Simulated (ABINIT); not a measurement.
Ge: single-point calculation

Ge (1 atom in the cell), computed with Kohn-Sham DFT of a periodic cell, LDA, JTH PAW PBE v2.0, no spin polarisation (ABINIT 10.8.3).

The structure was built on a prototype by a generator; it need not be a known phase.

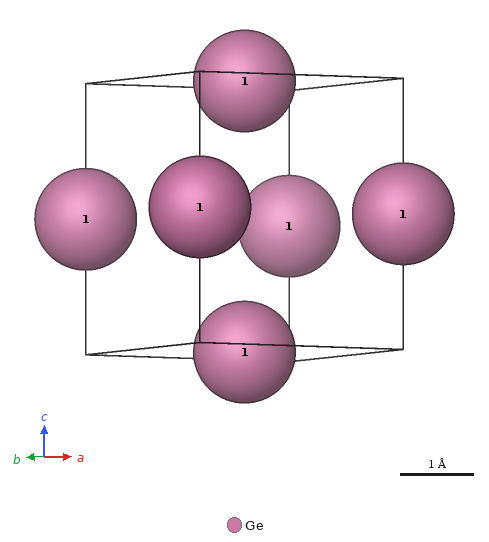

The structure (spheres-only view of the cell 2 times as large as that of the calculation, set on its symmetry axes, seen at an oblique angle; atoms are numbered from 1 in the order of the input).

## Key numbers

- outcome: converged
- space group (tolerance 0.01 Å): I4/mmm (139)
- electrons treated: 14
- free energy: −2604.8666 eV
- Fermi energy: 8.535 eV
- gap on the k-point mesh: none (metallic)
- pressure: −4.10 GPa
- largest force (length of the vector): under 0.001 eV/Å
- hardware: 1 thread of Intel Xeon @ 2.50GHz (Skylake/Cascade Lake), 12 GiB of memory available, shared host
- wall time: 56 s
- peak memory: 0.13 GiB

## Input
```
# Pseudopotentials
pp_dirpath "./"
pseudos "Ge.GGA_PBE-JTH.xml"

# Structure
acell 5.5683893446 5.5683893446 5.5683893446
rprim
    -0.5458442478     0.5458442478     0.6356949852
     0.5458442478    -0.5458442478     0.6356949852
     0.5458442478     0.5458442478    -0.6356949852
ntypat 1
znucl 32
natom 1
typat 1
xred
     0.5000000000     0.5000000000     0.0000000000

# Plane-wave basis
ecut 707.496042 eV
pawecutdg 48.0

# k points
kptopt 1
ngkpt 12 12 12
nshiftk 1
shiftk 0.0 0.0 0.0

# Exchange and correlation
ixc 7

# Bands and occupations
nband 11
occopt 3
tsmear 0.05 eV

# SCF cycle
nstep 100
tolvrs 1.0e-9

# Output
iomode 3
prtwf 0
prtden 0
prteig 0
prtebands 0
enunit 2
```

Launched with:
```bash
abinit run.abi > log 2>&1
```

## Output
```
.Version 10.8.3 of ABINIT
 Symmetries : space group I4/m m m (#139); Bravais tI (body-center tetrag.)
================================================================================
 Values of the parameters that define the memory need of the present run
     intxc =       0    ionmov =       0      iscf =      17    lmnmax =      18
     lnmax =       6     mgfft =      27  mpssoang =       3    mqgrid =    3001
     natom =       1  nloc_mem =       2    nspden =       1   nspinor =       1
    nsppol =       1      nsym =      16    n1xccc =       1    ntypat =       1
    occopt =       3   xclevel =       1
       mpw =         840          nfft =       19683          nkpt =         163
 PAW method is used; the additional fine FFT grid is defined by:
   mgfftf=        36    nfftf =     46656
================================================================================
================================================================================

--------------------------------------------------------------------------------
------------- Echo of variables that govern the present computation ------------
--------------------------------------------------------------------------------
 -outvars: echo values of preprocessed input variables --------
            acell      5.5683893446E+00  5.5683893446E+00  5.5683893446E+00 Bohr
              amu      7.26100000E+01
             ecut      2.60000000E+01 Hartree
           enunit           2
                       outvar_i_n : Printing only first  50 k-points.
              ixc           7
                       outvar_i_n : Printing only first  50 k-points.
         kptrlatt       12    0    0      0   12    0      0    0   12
          kptrlen      6.68206721E+01
            natom           1
            nband          11
            ngfft          27      27      27
          ngfftdg          36      36      36
             nkpt         163
            nstep         100
             nsym          16
           ntypat           1
                       prtocc : prtvol=0, do not print more k-points.
           occopt           3
        pawecutdg      4.80000000E+01 Hartree
           prtden           0
        prtebands           0
           prteig           0
            prtwf           0
            rprim     -5.4584424780E-01  5.4584424780E-01  6.3569498520E-01
                       5.4584424780E-01 -5.4584424780E-01  6.3569498520E-01
                       5.4584424780E-01  5.4584424780E-01 -6.3569498520E-01
          spgroup         139
           tolvrs      1.00000000E-09
           tsmear      1.83746611E-03 Hartree
            typat      1
           useylm           1
                       outvars : Printing only first  50 k-points.
           xangst      2.7037020567E-17 -8.5825774837E-17  1.8731799987E+00
            xcart      5.1092564133E-17 -1.6218720899E-16  3.5397971820E+00
             xred      5.0000000000E-01  5.0000000000E-01 -1.8275311894E-17
            znucl       32.00000

================================================================================

 chkinp: Checking input parameters for consistency.

================================================================================
== DATASET  1 ==================================================================

--- !DatasetInfo
iteration_state: {dtset: 1, }
dimensions: {natom: 1, nkpt: 163, mband: 11, nsppol: 1, nspinor: 1, nspden: 1, mpw: 840, }
cutoff_energies: {ecut:  26.0, pawecutdg:  48.0, }
electrons: {nelect:   1.40000000E+01, charge:   0.00000000E+00, occopt:   3.00000000E+00, tsmear:   1.83746611E-03, }
meta: {optdriver: 0, ionmov: 0, optcell: 0, iscf: 17, paral_kgb: 0, }
...

 Exchange-correlation functional for the present dataset will be:
  LDA: Perdew-Wang 92 LSD fit to Ceperley-Alder data - ixc=7
  J.P.Perdew and Y.Wang, PRB 45, 13244 (1992)

 Real(R)+Recip(G) space primitive vectors, cartesian coordinates (Bohr,Bohr^-1):
 R(1)= -3.0394733  3.0394733  3.5397972  G(1)=  0.0000000  0.1645022  0.1412510
 R(2)=  3.0394733 -3.0394733  3.5397972  G(2)=  0.1645022  0.0000000  0.1412510
 R(3)=  3.0394733  3.0394733 -3.5397972  G(3)=  0.1645022  0.1645022  0.0000000
 Unit cell volume ucvol=  1.3080822E+02 bohr^3
 Angles (23,13,12)=  1.13835249E+02  1.13835249E+02  1.01056901E+02 degrees

 Coarse grid specifications (used for wave-functions):

 getcut: wavevector=  0.0000  0.0000  0.0000  ngfft=  27  27  27
         ecut(hartree)=     26.000   => boxcut(ratio)=   2.03580

 Fine grid specifications (used for densities):

 getcut: wavevector=  0.0000  0.0000  0.0000  ngfft=  36  36  36
         ecut(hartree)=     48.000   => boxcut(ratio)=   2.07394

--- Pseudopotential description ------------------------------------------------
- pspini: atom type   1  psp file is ./Ge.GGA_PBE-JTH.xml
 Pseudopotential format is: paw10
 basis_size (lnmax)=  6 (lmn_size= 18), orbitals=   0   0   1   1   2   2
 Spheres core radius: rc_sph= 2.30476891
 Shapefunction is SIN type: shapef(r)=[sin(pi*r/rshp)/(pi*r/rshp)]**2
 Radius for shape functions =  1.99988291
 Compensation charge density is not taken into account in XC energy/potential

   2.83683711E+02                                ecore*ucvol(ha*bohr**3)
--------------------------------------------------------------------------------

================================================================================

--- !BeginCycle
iteration_state: {dtset: 1, }
solver: {iscf: 17, nstep: 100, nline: 4, wfoptalg: 10, }
tolerances: {tolvrs: 1.00E-09, }
...

     iter   Etot(hartree)      deltaE(h)  residm     nres2
 ETOT  1  -95.320949273382    -9.532E+01 2.993E+01 7.121E-01
 ETOT  2  -95.727447957820    -4.065E-01 7.456E-01 7.016E-02
 ETOT  3  -95.727180358930     2.676E-04 2.556E-01 2.475E-02
 ETOT  4  -95.727120501134     5.986E-05 2.429E-02 7.246E-03
 ETOT  5  -95.727084401779     3.610E-05 1.017E-02 2.896E-04
 ETOT  6  -95.727081953219     2.449E-06 6.577E-03 4.895E-06
 ETOT  7  -95.727082197258    -2.440E-07 1.174E-03 3.770E-06
 ETOT  8  -95.727082171342     2.592E-08 1.471E-03 1.037E-06
 ETOT  9  -95.727082158257     1.308E-08 6.513E-04 5.348E-08
 ETOT 10  -95.727082158081     1.759E-10 4.252E-04 2.338E-09
 ETOT 11  -95.727082158082    -7.816E-13 5.615E-04 1.190E-09
 ETOT 12  -95.727082158040     4.184E-11 1.343E-04 1.623E-09
 ETOT 13  -95.727082158036     4.547E-12 5.618E-04 2.112E-10

 At SCF step   13       nres2   =  2.11E-10 < tolvrs=  1.00E-09 =>converged.

 Cartesian components of stress tensor (hartree/bohr^3)
  sigma(1 1)=  1.47242297E-04  sigma(3 2)=  0.00000000E+00
  sigma(2 2)=  1.47242297E-04  sigma(3 1)=  0.00000000E+00
  sigma(3 3)=  1.23328343E-04  sigma(2 1)=  0.00000000E+00

--- !ResultsGS
iteration_state: {dtset: 1, }
comment   : Summary of ground state results
lattice_vectors:
- [ -3.0394733,   3.0394733,   3.5397972, ]
- [  3.0394733,  -3.0394733,   3.5397972, ]
- [  3.0394733,   3.0394733,  -3.5397972, ]
lattice_lengths: [   5.56839,    5.56839,    5.56839, ]
lattice_angles: [113.835, 113.835, 101.057, ] # degrees, (23, 13, 12)
lattice_volume:   1.3080822E+02
convergence: {deltae:  4.547E-12, res2:  2.112E-10, residm:  5.618E-04, diffor: null, }
etotal    :  -9.57270822E+01
entropy   :   0.00000000E+00
fermie    :   3.13668691E-01
cartesian_stress_tensor: # hartree/bohr^3
- [  1.47242297E-04,   0.00000000E+00,   0.00000000E+00, ]
- [  0.00000000E+00,   1.47242297E-04,   0.00000000E+00, ]
- [  0.00000000E+00,   0.00000000E+00,   1.23328343E-04, ]
pressure_GPa:  -4.0975E+00
xred      :
- [  5.0000E-01,   5.0000E-01,  -1.8275E-17, Ge]
cartesian_forces: # hartree/bohr
- [ -0.00000000E+00,  -0.00000000E+00,  -0.00000000E+00, ]
force_length_stats: {min:   0.00000000E+00, max:   0.00000000E+00, mean:   0.00000000E+00, }
...

 Integrated electronic density in atomic spheres:
 ------------------------------------------------
 Atom  Sphere_radius  Integrated_density
    1        2.30477         12.17078889

================================================================================

 ----iterations are completed or convergence reached----

 Mean square residual over all n,k,spin=   53.995E-08; max=  56.183E-05
 reduced coordinates (array xred) for    1 atoms
       0.500000000000      0.500000000000     -0.000000000000
 rms dE/dt=  0.0000E+00; max dE/dt=  0.0000E+00; dE/dt below (all hartree)
    1       0.000000000000      0.000000000000      0.000000000000

 cartesian coordinates (angstrom) at end:
    1      0.00000000000000    -0.00000000000000     1.87317999866404

 cartesian forces (hartree/bohr) at end:
    1     -0.00000000000000    -0.00000000000000    -0.00000000000000
 frms,max,avg= 0.0000000E+00 0.0000000E+00   0.000E+00  0.000E+00  0.000E+00 h/b

 cartesian forces (eV/Angstrom) at end:
    1     -0.00000000000000    -0.00000000000000    -0.00000000000000
 frms,max,avg= 0.0000000E+00 0.0000000E+00   0.000E+00  0.000E+00  0.000E+00 e/A
 length scales=  5.568389344600  5.568389344600  5.568389344600 bohr
              =  2.946664740598  2.946664740598  2.946664740598 angstroms
 Fermi (or HOMO) energy (hartree) =   0.31367   Average Vxc (hartree)=  -0.38665
 Eigenvalues (hartree) for nkpt= 163  k points:
 kpt#   1, nband= 11, wtk=  0.00058, kpt=  0.0000  0.0000  0.0000 (reduced coord)
  -0.59650   -0.59650   -0.59579   -0.59454   -0.59317   -0.16552    0.62245    0.63290
   0.63290    0.82415    0.82415
      occupation numbers for kpt#   1
   2.00000    2.00000    2.00000    2.00000    2.00000    2.00000    0.00000    0.00000
   0.00000    0.00000    0.00000
 prteigrs : prtvol=0 or 1, do not print more k-points.

 Fermi (or HOMO) energy (eV) =   8.53536   Average Vxc (eV)= -10.52115
 Eigenvalues (   eV  ) for nkpt= 163  k points:
 kpt#   1, nband= 11, wtk=  0.00058, kpt=  0.0000  0.0000  0.0000 (reduced coord)
 -16.23147  -16.23147  -16.21224  -16.17825  -16.14092   -4.50397   16.93762   17.22217
  17.22217   22.42632   22.42632
 prteigrs : prtvol=0 or 1, do not print more k-points.

--- !EnergyTerms
iteration_state     : {dtset: 1, }
comment             : Components of total free energy in Hartree
kinetic             :  6.52043643046204E+00
hartree             :  1.72726648123711E+01
xc                  : -2.30048876262492E+00
Ewald energy        : -5.57548746077567E+01
psp_core            :  2.16869942936459E+00
local_psp           : -6.12142217450294E+01
PAW spherical_terms : -2.41916132669147E+00
internal            : -9.57269457699048E+01
'-kT*entropy'       : -1.25308100779488E-04
total_energy        : -9.57270710780056E+01
total_energy_eV     : -2.60486630530009E+03
...

--- !EnergyTermsDC
iteration_state     : {dtset: 1, }
comment             : '"Double-counting" decomposition of free energy'
band_energy         : -5.48369746396726E+00
Ewald energy        : -5.57548746077567E+01
psp_core            :  2.16869942936459E+00
xc_dc               : -1.66625205624678E+01
PAW spherical_terms : -1.99945636451078E+01
internal            : -9.57269568499349E+01
'-kT*entropy'       : -1.25308100779488E-04
total_energy_dc     : -9.57270821580357E+01
total_energy_dc_eV  : -2.60486660680307E+03
...

--- !EnergyTermsWithPAWCore
iteration_state     : {dtset: 1, }
comment             : 'Components of total free energy, including PAW core contributions'
Total energy        : -2.09607830127807E+03
Total energy DC     : -2.09607831235810E+03
Total energy (eV)   : -5.70371962578973E+04
Total energy DC (eV): -5.70371965594002E+04
...

 Cartesian components of stress tensor (hartree/bohr^3)
  sigma(1 1)=  1.47242297E-04  sigma(3 2)=  0.00000000E+00
  sigma(2 2)=  1.47242297E-04  sigma(3 1)=  0.00000000E+00
  sigma(3 3)=  1.23328343E-04  sigma(2 1)=  0.00000000E+00

-Cartesian components of stress tensor (GPa)         [Pressure= -4.0975E+00 GPa]
- sigma(1 1)=  4.33201795E+00  sigma(3 2)=  0.00000000E+00
- sigma(2 2)=  4.33201795E+00  sigma(3 1)=  0.00000000E+00
- sigma(3 3)=  3.62844512E+00  sigma(2 1)=  0.00000000E+00

== END DATASET(S) ==============================================================
================================================================================

 -outvars: echo values of variables after computation  --------
            acell      5.5683893446E+00  5.5683893446E+00  5.5683893446E+00 Bohr
           etotal     -9.5727082158E+01
            fcart     -0.0000000000E+00 -0.0000000000E+00 -0.0000000000E+00
            rprim     -5.4584424780E-01  5.4584424780E-01  6.3569498520E-01
                       5.4584424780E-01 -5.4584424780E-01  6.3569498520E-01
                       5.4584424780E-01  5.4584424780E-01 -6.3569498520E-01
           strten      1.4724229741E-04  1.4724229741E-04  1.2332834289E-04
                       0.0000000000E+00  0.0000000000E+00  0.0000000000E+00
           xangst      2.7037020567E-17 -8.5825774837E-17  1.8731799987E+00
             xred      5.0000000000E-01  5.0000000000E-01 -1.8275311894E-17
 Calculation completed.
```
